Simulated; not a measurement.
# 3-layer Ga2SSe (AB) in a perpendicular field

Wanted: the out-of-plane response of the 3-layer Ga2SSe (AB). A positive field points along +c.

Program: an electronic-structure code. Level of theory: plane-wave DFT, PBE-D3(BJ), built-in PAW. Results are calculated unless marked as measured.

## (1) The structure

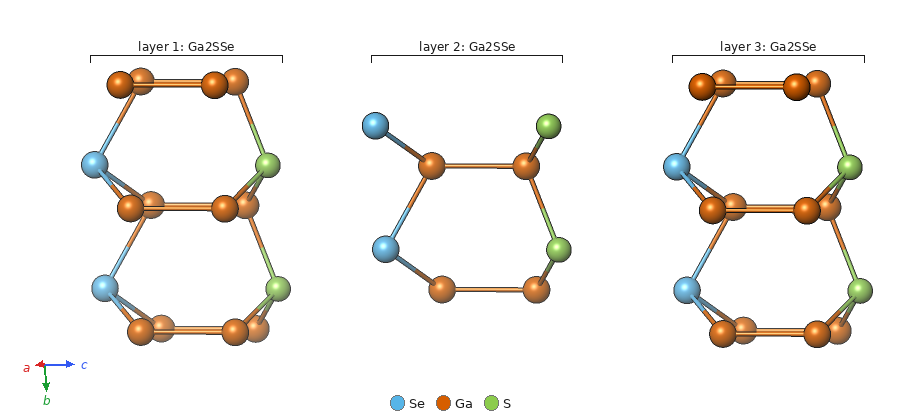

The starting structure, seen from the side, with the c axis across the page (selenium blue, gallium orange, sulfur green). 1×2×1 cells are drawn. Some periodic images of atoms are drawn too.

The cell holds 12 atoms: 3 Se, 6 Ga and 3 S. Its edges and angles: a = 3.705 Å, b = 3.705 Å, c = 70.039 Å, α = 90.0°, β = 90.0°, γ = 120.0°. Regions: layer 1: Ga2SSe, 4 atoms (1 Se, 2 Ga and 1 S); layer 2: Ga2SSe, 4 atoms (1 Se, 2 Ga and 1 S); layer 3: Ga2SSe, 4 atoms (1 Se, 2 Ga and 1 S). Vacuum lies along c.

Coordinates:

```cif
data_structure
_symmetry_space_group_name_H-M 'P 1'
_symmetry_Int_Tables_number 1
_cell_length_a 3.7050
_cell_length_b 3.7050
_cell_length_c 70.0390
_cell_angle_alpha 90.000
_cell_angle_beta 90.000
_cell_angle_gamma 120.000
_cell_volume 832.62
loop_
_atom_site_label
_atom_site_type_symbol
_atom_site_fract_x
_atom_site_fract_y
_atom_site_fract_z
_atom_site_occupancy
Se1 Se 0.33333 0.66667 0.36051 1
Ga2 Ga 0.00000 0.00000 0.37757 1
Ga3 Ga 0.00000 0.00000 0.41241 1
S4 S 0.33333 0.66667 0.42447 1
Se5 Se 0.66667 0.33333 0.46802 1
Ga6 Ga 0.33333 0.66667 0.48507 1
Ga7 Ga 0.33333 0.66667 0.51991 1
S8 S 0.66667 0.33333 0.53198 1
Se9 Se 0.33333 0.66667 0.57553 1
Ga10 Ga 0.00000 0.00000 0.59258 1
Ga11 Ga 0.00000 0.00000 0.62742 1
S12 S 0.33333 0.66667 0.63949 1
```

## (2) Relaxing the slab

The starting cell is a guess, so the in-plane lattice and the atoms are relaxed first, with the slab cut off from its images along the normal.

input.yaml reads:

```yaml
crystal:
  lattice:
    - [3.705, 0.0, 0.0]
    - [-1.8525, 3.208624121, 0.0]
    - [0.0, 0.0, 70.0390258977]
  atoms:
    - { symbol: Se, position: [0.3333333333, 0.6666666667, 0.3605132949] }
    - { symbol: Ga, position: [0.0, 0.0, 0.377568041] }
    - { symbol: Ga, position: [0.0, 0.0, 0.4124057614] }
    - { symbol: S, position: [0.3333333333, 0.6666666667, 0.424472998] }
    - { symbol: Se, position: [0.6666666667, 0.3333333333, 0.4680201485] }
    - { symbol: Ga, position: [0.3333333333, 0.6666666667, 0.4850748946] }
    - { symbol: Ga, position: [0.3333333333, 0.6666666667, 0.5199126149] }
    - { symbol: S, position: [0.6666666667, 0.3333333333, 0.5319798515] }
    - { symbol: Se, position: [0.3333333333, 0.6666666667, 0.575527002] }
    - { symbol: Ga, position: [0.0, 0.0, 0.5925817481] }
    - { symbol: Ga, position: [0.0, 0.0, 0.6274194685] }
    - { symbol: S, position: [0.3333333333, 0.6666666667, 0.6394867051] }
  periodic: [true, true, false]
kpoints:
  mp_grid: { grid: [12, 12, 1] }
hamiltonian:
  xc: pbe
  dispersion: d3bj
scf:
  occupations: { method: fermi_dirac, width: 0.05 }
  convergence: { dr2_threshold: 1.0e-09 }
relax:
  f_tol: 0.004
  max_steps: 90
  cell: {}
output:
  write_potential: true
  write_density: true
  volumetric_format: npy
```

Launch:

```
dft run input.yaml --threads 4 --pin off --max-ram 12288MiB --backend cpu --events-out ev --progress --plain --runs-dir out
```

Numbers of over 12 decimals in the logs are rounded to 6 here.

The log of the run:

```text
Warning: relax.cell: scf.convergence.dr2_threshold = 1e-9 eV is looser than the 1.37527296826e-10 eV advised for a relaxation that steers and ends on the stress (1e-10 eV for each atom of the cell: 12, times the square of relax.cell.stress_2d_tol = 0.05 N/m over 29.5 Å (the atoms' height at the walk's start and 5 Å past either face), 1.693e-2 GPa, over a crystal's default 0.05). What an SCF threshold leaves in a stress goes as its square root, and in the free energy as the threshold itself, and one threshold admits the most on a small cell: [figures from the program's tests cut] Set scf.convergence.dr2_threshold to 1.37527296826e-10 eV or tighter. [rest of the remark cut]
Engine: dft, x86_64-unknown-linux-gnu
Pseudopotentials: kind: paw
Pseudopotential: Se, paw, valence charge 16, recommended cutoff 420 eV (normal), Se.paw
Pseudopotential: Ga, paw, valence charge 13, recommended cutoff 420 eV (normal), Ga.paw
Pseudopotential: S, paw, valence charge 6, recommended cutoff 420 eV (normal), S.paw
Functional definition: PBE
  parameter kappa = 0.804
  parameter beta = 0.066725
  exchange = pbe_x(kappa = kappa, mu = beta*pi^2/3)
  correlation = pbe_c(beta = beta)
Crystal: 12 atoms, lattice volume = 832.621 Å³
Basis set: ecut = 420 eV, 16315 PW (Γ), exchange–correlation on 50×50×960 points (8 copies of the dense FFT grid, shifted against one another)
Bands: 87, of which v1, the nominal top of the filled ones, is band 72 counted from 1 (71 counted from 0)
Symmetry: 6 space group operations
Space group: P3m1 (ITA 156), of the structure as read, at distance tolerance 9.4e-5 Å
k-points: 19 of 144 (time reversal used)
Non-local potential: Se, projectors of the file, l = 0: 2, l = 1: 2, l = 2: 3, l = 3: 1
Non-local potential: Ga, projectors of the file, l = 0: 2, l = 1: 2, l = 2: 3, l = 3: 1
Non-local potential: S, projectors of the file, l = 0: 2, l = 1: 2, l = 2: 2
PAW form: soft (Blöchl's): semilocal exchange-correlation on the pseudo side does not see the compensation charge
PAW one-centre angular grid: Se, 590 points (default); XC on 64 Gauss nodes
PAW one-centre angular grid: Ga, 590 points (default); XC on 64 Gauss nodes
PAW one-centre angular grid: S, 110 points (default); XC on 64 Gauss nodes
Initial density: superposition of atomic densities (neutral atoms: chi_scale 0, normalization atom), corrected by the library's trained network
Initial wavefunctions: pseudopotential atomic-orbital guess
Functional: x = pbe(κ = 0.804, μ = 0.219515), c = pbe(β = 0.066725)
SCF iter   1: F=—  HF=-41821.503673 eV  |F-HF|=—  |Δ(HF+E_count)|=         —  Δρ=1.20e-3  dr2=4.32e-2  ethr=1.77e-3  ⟨swp⟩=9.1  Hψ=8350  notcnv=0  defer=26
preconditioner: auto → Resta (q_TF=auto, 2.036 Å⁻¹)  ε∞=1.9  [insulator: Δε(μ)=0.912 eV  Ē_g=14.417 eV  σ=0.050 eV  W_gap=1.00  n_scr=122 (ndim 8)  ℏωp=13.7 eV  f_vac=0.672  D(μ)=0.00/eV (n_scr^D=0)  ε∞_Penn≈1.9  vacuum switching on, ρ_ref=1.5e-2 e/Å³]
SCF iter   2: F=—  HF=-41821.504340 eV  |F-HF|=—  |Δ(HF+E_count)|=   6.67e-4  Δρ=7.37e-4  dr2=6.63e-2  ethr=3.00e-5  ⟨swp⟩=3.0  Hψ=3442  notcnv=0  defer=145
SCF iter   3: F=—  HF=-41821.497952 eV  |F-HF|=—  |Δ(HF+E_count)|=   6.39e-3  Δρ=3.71e-4  dr2=4.99e-3  ethr=3.00e-5  ⟨swp⟩=2.4  Hψ=1985  notcnv=0  defer=146
SCF iter   4: F=—  HF=-41821.498155 eV  |F-HF|=—  |Δ(HF+E_count)|=   2.03e-4  Δρ=1.61e-4  dr2=4.26e-4  ethr=3.46e-6  ⟨swp⟩=2.2  Hψ=2221  notcnv=0  defer=134
SCF iter   5: F=—  HF=-41821.498389 eV  |F-HF|=—  |Δ(HF+E_count)|=   2.34e-4  Δρ=7.95e-5  dr2=2.08e-4  ethr=2.96e-7  ⟨swp⟩=3.1  Hψ=2630  notcnv=0  defer=134
SCF iter   6: F=—  HF=-41821.498404 eV  |F-HF|=—  |Δ(HF+E_count)|=   1.46e-5  Δρ=4.24e-5  dr2=3.52e-5  ethr=1.44e-7  ⟨swp⟩=2.4  Hψ=1773  notcnv=0  defer=134
SCF iter   7: F=—  HF=-41821.498433 eV  |F-HF|=—  |Δ(HF+E_count)|=   2.94e-5  Δρ=2.05e-5  dr2=3.90e-6  ethr=2.45e-8  ⟨swp⟩=2.5  Hψ=2601  notcnv=0  defer=134
SCF iter   8: F=—  HF=-41821.498501 eV  |F-HF|=—  |Δ(HF+E_count)|=   6.78e-5  Δρ=7.73e-6  dr2=1.49e-6  ethr=2.71e-9  ⟨swp⟩=2.9  Hψ=3394  notcnv=0  defer=134
SCF iter   9: F=—  HF=-41821.498501 eV  |F-HF|=—  |Δ(HF+E_count)|=   4.59e-7  Δρ=3.64e-6  dr2=6.70e-7  ethr=1.04e-9  ⟨swp⟩=2.3  Hψ=2029  notcnv=0  defer=134
SCF iter  10: F=—  HF=-41821.498501 eV  |F-HF|=—  |Δ(HF+E_count)|=   3.55e-9  Δρ=1.89e-6  dr2=3.02e-8  ethr=4.66e-10  ⟨swp⟩=2.2  Hψ=1860  notcnv=0  defer=134
SCF iter  11: F=—  HF=-41821.498501 eV  |F-HF|=—  |Δ(HF+E_count)|=   8.46e-8  Δρ=9.83e-7  dr2=1.02e-8  ethr=2.10e-11  ⟨swp⟩=3.0  Hψ=3128  notcnv=0  defer=134
SCF iter  12: F=—  HF=-41821.498501 eV  |F-HF|=—  |Δ(HF+E_count)|=   1.04e-8  Δρ=3.79e-7  dr2=1.35e-9  ethr=7.08e-12  ⟨swp⟩=2.7  Hψ=2811  notcnv=0  defer=134
SCF iter  13: F=—  HF=-41821.498501 eV  |F-HF|=—  |Δ(HF+E_count)|=   3.32e-9  Δρ=1.90e-7  dr2=3.49e-9  ethr=1.00e-12  ⟨swp⟩=10.1  Hψ=12008  notcnv=0
SCF iter  14: F=-41821.498501 eV  HF=-41821.498501 eV  |F-HF|=6.98e-10  |Δ(HF+E_count)|=  4.51e-10  Δρ=9.41e-8  dr2=9.75e-11  ethr=1.00e-12  ⟨swp⟩=6.8  Hψ=10059  notcnv=0
SCF 1 converged in 14 iterations: F = -41821.498501 eV  dr2 = 9.75e-11
  greatest PAW one-centre occupation: 1.000 electrons in one spin orbital (limit 2), on the Se atom at site 8 (counted from 0), in its partial waves of l = 2
relax step   1: F+E_penalty+E_count = -41821.49850122 eV  Δ(F+E_penalty+E_count) = +0.000e0 eV  max|allowed force component| = 1.361e0 eV/Å  Δτ_max = 0.0000 Å  P = +5.230 N/m  Ω = 832.621 Å³  fix = [c, alpha, beta]  reactions: c +0.000 N/m  (14 SCF iters, accepted)
Crystal: 12 atoms, lattice volume = 817.534 Å³
Basis set: ecut = 420 eV, 15919 PW (Γ), exchange–correlation on 50×50×960 points (8 copies of the dense FFT grid, shifted against one another)
Initial density: handed on by an earlier stage of this run
Initial wavefunctions: those handed on with the density
iter 1 solved again at ethr=1.97e-4 eV; its pass at ethr=3.10e-3 eV (dr2=2.83e-1 eV) is discarded
SCF iter   1: F=—  HF=-41821.911229 eV  |F-HF|=—  |Δ(HF+E_count)|=         —  Δρ=3.90e-3  dr2=2.78e-1  ethr=1.97e-4  ⟨swp⟩=4.0  Hψ=8210  notcnv=0  defer=1
preconditioner: auto → Resta (q_TF=auto, 2.043 Å⁻¹)  ε∞=1.9  [insulator: Δε(μ)=1.225 eV  Ē_g=14.309 eV  σ=0.050 eV  W_gap=1.00  n_scr=110 (ndim 8)  ℏωp=13.9 eV  f_vac=0.668  D(μ)=0.00/eV (n_scr^D=0)  ε∞_Penn≈1.9  vacuum switching on, ρ_ref=1.5e-2 e/Å³]
SCF iter   2: F=—  HF=-41821.902179 eV  |F-HF|=—  |Δ(HF+E_count)|=   9.05e-3  Δρ=2.63e-3  dr2=3.42e-1  ethr=1.93e-4  ⟨swp⟩=6.7  Hψ=3869  notcnv=0  defer=64
[...]
relax step   4: F+E_penalty+E_count = -41821.90378446 eV  Δ(F+E_penalty+E_count) = -4.227e-3 eV  max|allowed force component| = 4.493e-2 eV/Å  Δτ_max = 0.0489 Å  P = +0.034 N/m  Ω = 823.102 Å³  energy of the carried Pulay correction = +6.224e-4 eV  fix = [c, alpha, beta]  reactions: c +0.000 N/m  (11 SCF iters, accepted)
[...]
relax step   5: F+E_penalty+E_count = -41821.90449790 eV  Δ(F+E_penalty+E_count) = -7.134e-4 eV  max|allowed force component| = 3.465e-2 eV/Å  Δτ_max = 0.0568 Å  P = +0.042 N/m  Ω = 822.082 Å³  energy of the carried Pulay correction = +6.895e-4 eV  fix = [c, alpha, beta]  reactions: c +0.000 N/m  (12 SCF iters, accepted)
[...]
relax step   6: F+E_penalty+E_count = -41821.90486144 eV  Δ(F+E_penalty+E_count) = -3.635e-4 eV  max|allowed force component| = 9.304e-3 eV/Å  Δτ_max = 0.0153 Å  P = +0.005 N/m  Ω = 822.609 Å³  energy of the carried Pulay correction = +6.548e-4 eV  fix = [c, alpha, beta]  reactions: c +0.000 N/m  (10 SCF iters, accepted)
[...]
relax step   7: F+E_penalty+E_count = -41821.90489975 eV  Δ(F+E_penalty+E_count) = -3.831e-5 eV  max|allowed force component| = 3.661e-3 eV/Å  Δτ_max = 0.0070 Å  P = -0.001 N/m  Ω = 822.505 Å³  energy of the carried Pulay correction = +6.617e-4 eV  fix = [c, alpha, beta]  reactions: c -0.000 N/m  (9 SCF iters, accepted)
Initial wavefunctions: pseudopotential atomic-orbital guess (no wavefunctions were taken with the density)
iter 1 solved again at ethr=2.31e-7 eV; its pass at ethr=3.10e-3 eV (dr2=3.32e-4 eV) is discarded
SCF iter   1: F=—  HF=-41821.904152 eV  |F-HF|=—  |Δ(HF+E_count)|=         —  Δρ=7.36e-6  dr2=1.54e-7  ethr=2.31e-7  ⟨swp⟩=5.4  Hψ=15156  notcnv=0
eigensolver tolerance schedule: the retry pair's looser diagonalisation over-reported the residual by 2154.64 of it (diagonalisation noise at 0.19 of the residual, at the tolerance the schedule requests for it); recorded, not acted on — ethr = c·dr2/N_el stays at c = 1.0e-1
SCF iter   2: F=—  HF=-41821.904257 eV  |F-HF|=—  |Δ(HF+E_count)|=   1.05e-4  Δρ=6.45e-6  dr2=1.48e-7  ethr=1.07e-10  ⟨swp⟩=4.7  Hψ=5051  notcnv=0
SCF iter   3: F=—  HF=-41821.904257 eV  |F-HF|=—  |Δ(HF+E_count)|=   4.93e-8  Δρ=1.11e-6  dr2=5.16e-8  ethr=1.03e-10  ⟨swp⟩=2.0  Hψ=2736  notcnv=0
SCF iter   4: F=—  HF=-41821.904257 eV  |F-HF|=—  |Δ(HF+E_count)|=   3.94e-9  Δρ=8.86e-7  dr2=8.93e-8  ethr=3.58e-11  ⟨swp⟩=3.0  Hψ=2957  notcnv=0
SCF iter   5: F=-41821.904257 eV  HF=-41821.904257 eV  |F-HF|=8.00e-10  |Δ(HF+E_count)|=   9.68e-9  Δρ=2.23e-7  dr2=8.78e-10  ethr=1.00e-12  ⟨swp⟩=13.9  Hψ=14188  notcnv=0
SCF 8 converged in 5 iterations: F = -41821.904257 eV  dr2 = 8.78e-10
relax step   8: F+E_penalty+E_count = -41821.90425702 eV  Δ(F+E_penalty+E_count) = +6.427e-4 eV  max|allowed force component| = 3.692e-3 eV/Å  Δτ_max = 0.0000 Å  P = -0.002 N/m  Ω = 822.505 Å³  fix = [c, alpha, beta]  reactions: c -0.000 N/m  stress off target by 2.38e-3 N/m on what of the cell is left free  SCF on the basis re-selected at this cell (its energy is not comparable with the rows above)  (5 SCF iters)
basis re-selected at this cell: Δ(F+E_penalty+E_count) = +6.427e-4 eV, ΔP = -0.002 N/m vs the last step (what re-selecting the basis moved, of the pressure what is left beyond the Pulay correction that the steps carried, after the strain that the cell walked since its last selection, with what the two solves' SCF thresholds leave and, on support functions, any second-order correction that the steps lacked; it is no m [...]
WARN: The output density's exchange-correlation potential varies sharply where the density is thin. Do not read a vacuum level from v_tot or v_xc, or from such a field of the output density. On a cell that repeats whose density bears no net charge and no dipole along the vacuum's axis use v_es (v_loc + v_h of the components); under efield.dipole_correction with no amplitude use v_es + v_field, which holds any externa [...]
SCF converged after 5 iterations
Free energy (F): -41821.904257 eV
Harris-Foulkes:  -41821.904257 eV  (|F-HF|=8.00e-10)
Internal energy: -41821.904257 eV  (E = F + TS)
E sigma→0 (E₀):  -41821.904257 eV
Entropy (-TS):   -0.000000 eV (-0.000 meV/atom)
Fermi energy:    -4.757775 eV
--- Per-component energies (eV) ---
  E_band       = -3388.655387
  E_kinetic    = 1367.647765
  E_local      = -1594868.073800  (includes V_loc(G=0)·N_el)
  E_nonlocal   = 847.657118
  E_hartree    = 795996.452878
  E_xc         = -1017.026863
  E_vxc        = -902.603719  (∫ρ·V_xc dr)
  E_paw        = -19468.342189  (= ΣΔE_a)
  E_vpaw       = -1826.192364  (= ΣTr[D̂ρ^β])
  E_aug_tail   = -0.002382  (compensation charges beyond the density's cutoff)
  E_ewald      = 775322.901403
  E_disp       = -3.118186  (pairwise vdW)
  E_smearing   = -0.000000  (= −TS)
  E_closure    = -0.000000  (closes the sum)
  Σ components = -41821.904257   (vs F -41821.904257, Δ=0.00e0)
--- Forces (eV/Å), atoms counted from 1 ---
  atom   1  Se     0.00000000     0.00000000     0.00042326
  atom   2  Ga     0.00000000    -0.00000000     0.00257633
  atom   3  Ga    -0.00000000    -0.00000000    -0.00229113
  atom   4  S      0.00000000     0.00000000    -0.00073925
  atom   5  Se     0.00000000     0.00000000     0.00174394
  atom   6  Ga     0.00000000    -0.00000000     0.00213149
  atom   7  Ga     0.00000000    -0.00000000    -0.00369132
  atom   8  S      0.00000000     0.00000000    -0.00041816
  atom   9  Se     0.00000000     0.00000000     0.00080891
  atom  10  Ga     0.00000000    -0.00000000    -0.00019619
  atom  11  Ga     0.00000000    -0.00000000    -0.00099895
  atom  12  S      0.00000000     0.00000000     0.00065469
  max |Σ_I F_I| component: 3.63e-6 eV/Å
--- 2D stress c σ (N/m, compression-positive) ---
       -0.002377       0.000000      -0.000000
        0.000000      -0.002377       0.000000
       -0.000000       0.000000      -0.000000
  P = ½ c Tr σ = -0.0024 N/m
--- Band table (eV; the first three rows and the last of 19) ---
  k-point 0: bands = [... 68 lower, -6.1103, -5.9544, -5.9544, -5.5065, -4.1017, -3.6855, -3.3166, -2.8852, ... 11 higher]
  k-point 1: bands = [... 68 lower, -6.3305, -6.0752, -5.9700, -5.4889, -3.6589, -3.3174, -2.9806, -2.4549, ... 11 higher]
  k-point 2: bands = [... 68 lower, -6.3788, -6.3727, -5.9659, -5.5891, -3.1039, -2.8414, -2.5844, -2.5218, ... 11 higher]
  k-point 18: bands = [... 68 lower, -7.5560, -7.5187, -7.2608, -7.1584, -3.6022, -3.4865, -3.1248, -2.6669, ... 11 higher]
  the weakly bound empty levels are not read free of the cell's end (no_gap_told)
--- Relaxed structure (7 steps of the walk, 7 accepted, 1 SCFs on fresh bases) ---
  F+E_penalty+E_count = -41821.90425702 eV   max|allowed force component| = 3.692e-3 eV/Å   (the final SCF, on the basis selected at the relaxed cell)
  cell:  # Å, volume = 822.5049 Å³
    - [3.682425, 0, 0]
    - [-1.841212, 3.189073, 0]
    - [0, 0, 70.0390258977]
  atoms:
    - { symbol: Se, position: [0.333333, 0.666667, 0.355366] }
    - { symbol: Ga, position: [-2.7233934682933627e-17, -3.0839528462168923e-17, 0.372798] }
    - { symbol: Ga, position: [-2.6931846827513003e-17, -3.0839528462168923e-17, 0.407732] }
    - { symbol: S, position: [0.333333, 0.666667, 0.422655] }
    - { symbol: Se, position: [0.666667, 0.333333, 0.466905] }
    - { symbol: Ga, position: [0.333333, 0.666667, 0.484286] }
    - { symbol: Ga, position: [0.333333, 0.666667, 0.519205] }
    - { symbol: S, position: [0.666667, 0.333333, 0.534118] }
    - { symbol: Se, position: [0.333333, 0.666667, 0.578735] }
    - { symbol: Ga, position: [-1.3355952806433239e-18, -3.0839528462168923e-17, 0.596104] }
    - { symbol: Ga, position: [-1.0231847194283244e-18, -3.0839528462168923e-17, 0.631042] }
    - { symbol: S, position: [0.333333, 0.666667, 0.646018] }
```

The job ended after 4.6 min (4 threads of Intel Xeon Platinum 8488C (Sapphire Rapids), shared host; peak memory 2.5 GiB).

Step by step:

```tsv
step	energy less that of the first step (eV)	largest force component (eV/Å)	volume (Å³)
1	0.0000	1.3609	832.62
2	-0.3654	0.2561	817.53
3	-0.4011	0.1351	824.99
4	-0.4053	0.0449	823.10
5	-0.4060	0.0347	822.08
6	-0.4064	0.0093	822.61
7	-0.4064	0.0037	822.50
8*	-0.4058	0.0037	822.50
```

Relaxation steps marked * repeat the geometry before them on a plane-wave basis chosen anew for their cell, so energy and pressure can jump there.

The run keeps the 6 symmetry operations that it works with, so distortions that break them were not tested.

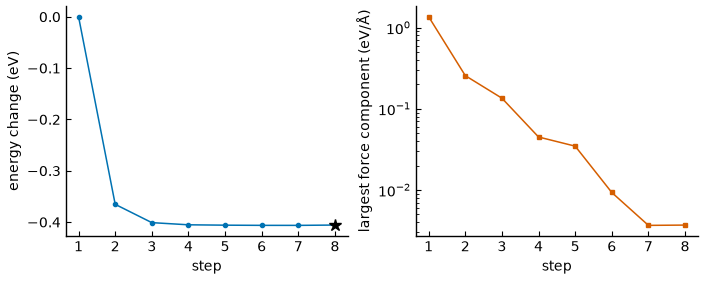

Energy and largest force along the relaxation. Stars mark steps on a basis chosen anew.

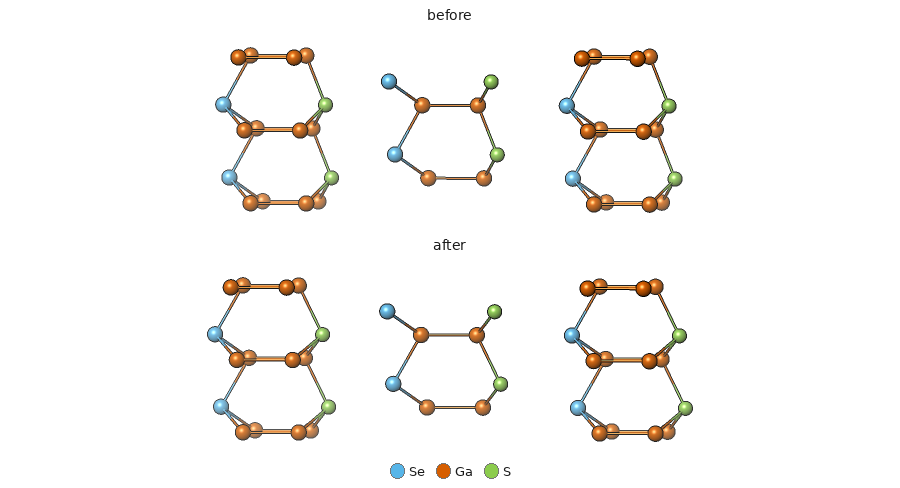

The structure before and after the relaxation, drawn at the same scale.

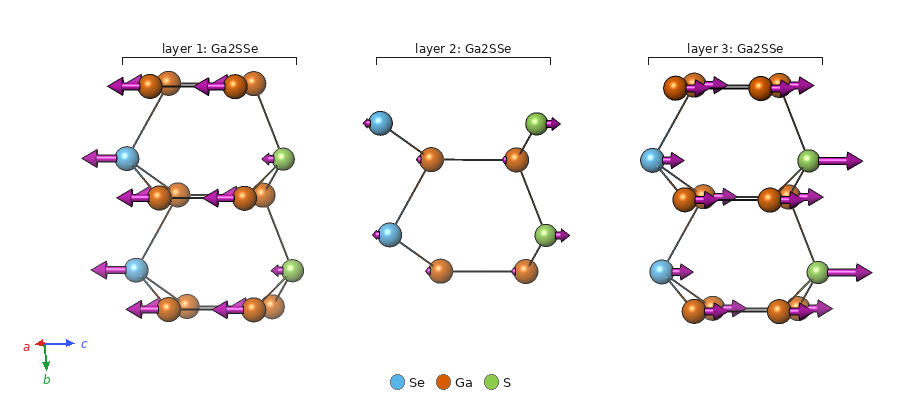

Displacements in the relaxation, exaggerated, measured against the changing cell; the longest in the cell stands for 0.46 Å. 1×2×1 cells are drawn. Some periodic images of atoms are drawn too.

```tsv
cell as run	before	after	change
a (Å)	3.705	3.682	-0.6 %
b (Å)	3.705	3.682	-0.6 %
```

The atoms that moved most (Å, along periodic axes as changes of fractional coordinates times the final cell, across vacuum about the mean position):

```tsv
atom	dx	dy	dz	length
S12	0.000	0.000	0.457	0.457
Se1	0.000	0.000	-0.361	0.361
Ga2	0.000	0.000	-0.334	0.334
Ga3	0.000	0.000	-0.327	0.327
Ga11	0.000	0.000	0.254	0.254
Ga10	0.000	0.000	0.247	0.247
Se9	0.000	0.000	0.225	0.225
S8	0.000	0.000	0.150	0.150
```

The relaxed structure:

```cif
data_structure
_symmetry_space_group_name_H-M 'P 1'
_symmetry_Int_Tables_number 1
_cell_length_a 3.6824
_cell_length_b 3.6824
_cell_length_c 70.0390
_cell_angle_alpha 90.000
_cell_angle_beta 90.000
_cell_angle_gamma 120.000
_cell_volume 822.50
loop_
_atom_site_label
_atom_site_type_symbol
_atom_site_fract_x
_atom_site_fract_y
_atom_site_fract_z
_atom_site_occupancy
Se1 Se 0.33333 0.66667 0.35537 1
Ga2 Ga 0.00000 0.00000 0.37280 1
Ga3 Ga 0.00000 0.00000 0.40773 1
S4 S 0.33333 0.66667 0.42266 1
Se5 Se 0.66667 0.33333 0.46690 1
Ga6 Ga 0.33333 0.66667 0.48429 1
Ga7 Ga 0.33333 0.66667 0.51921 1
S8 S 0.66667 0.33333 0.53412 1
Se9 Se 0.33333 0.66667 0.57873 1
Ga10 Ga 0.00000 0.00000 0.59610 1
Ga11 Ga 0.00000 0.00000 0.63104 1
S12 S 0.33333 0.66667 0.64602 1
```

The lattice constant a goes from 3.705 to 3.682 Å.

(Part 1 of 4 ends here.)

[Logs are printed without paths, hosts, clocks, repeated set-up lines and the standing remarks that a program may print on its own settings, such as how far it seeks lower states.]

[Hosts, paths, dates, database ids (printed as entryN), source tags and the programs' standing remarks are cut or masked in the printed files.]

[Maps of the electrostatic potential energy from the program leave out the sawtooth potential of an applied field or a dipole correction, so their vacuum need not be flat; planar profiles and work functions include it.]
